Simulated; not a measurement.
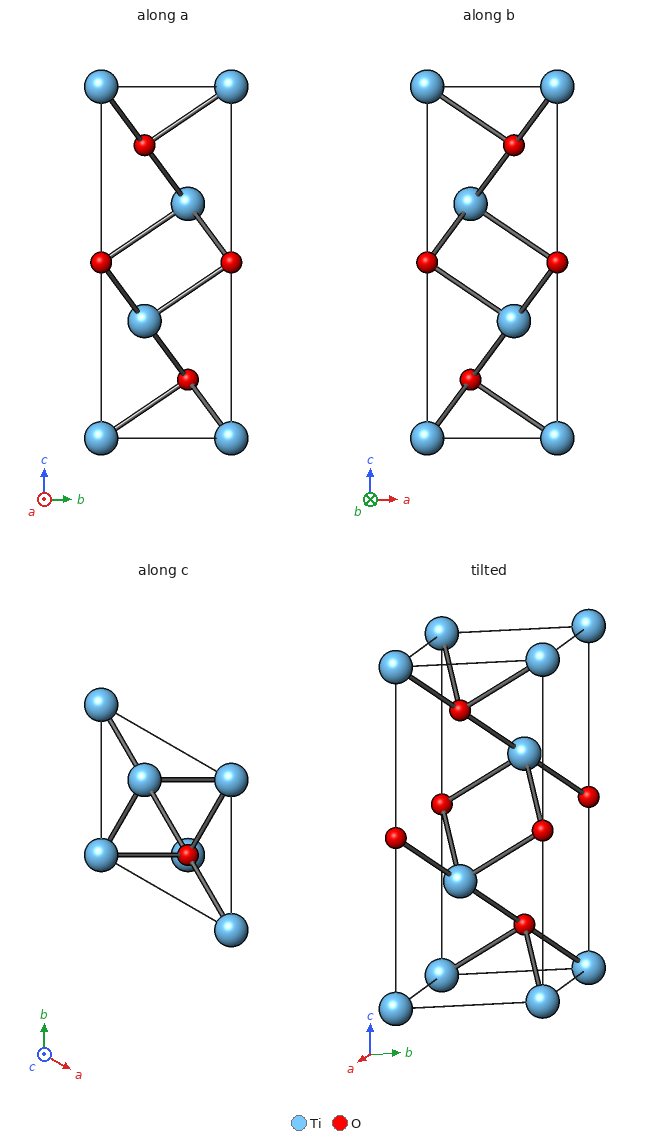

View along the a axis, along the b axis, along the c axis and slightly off an axis, drawn as a ball-and-stick model. The parallelepiped is the conventional unit cell.

Lattice parameters: a = 3.073 Å, b = 3.073 Å, c = 7.193 Å, α = 90.00°, β = 90.00°, γ = 120.00°. Put a along x and b in the xy plane.

Set out the cell and atoms as a POSCAR file.

Answer.
```
Ti O
1.0
     3.073    0.000    0.000
    -1.536    2.661    0.000
     0.000    0.000    7.193
Ti O
3 3
Direct
  0.0000 0.0000 0.0000
  0.6667 0.3333 0.3333
  0.3333 0.6667 0.6667
  0.3333 0.6667 0.1667
  0.0000 0.0000 0.5000
  0.6667 0.3333 0.8333
```

It derives from a structure type filled with these elements by a generator (whether the compound takes this form wasn't checked). The cell was then strained or its atoms displaced on purpose. The program was used for an electronic-structure calculation on it.

The run behind this (2 atoms in its input) took 37 s on one thread (processor not recorded). The program was a development build.
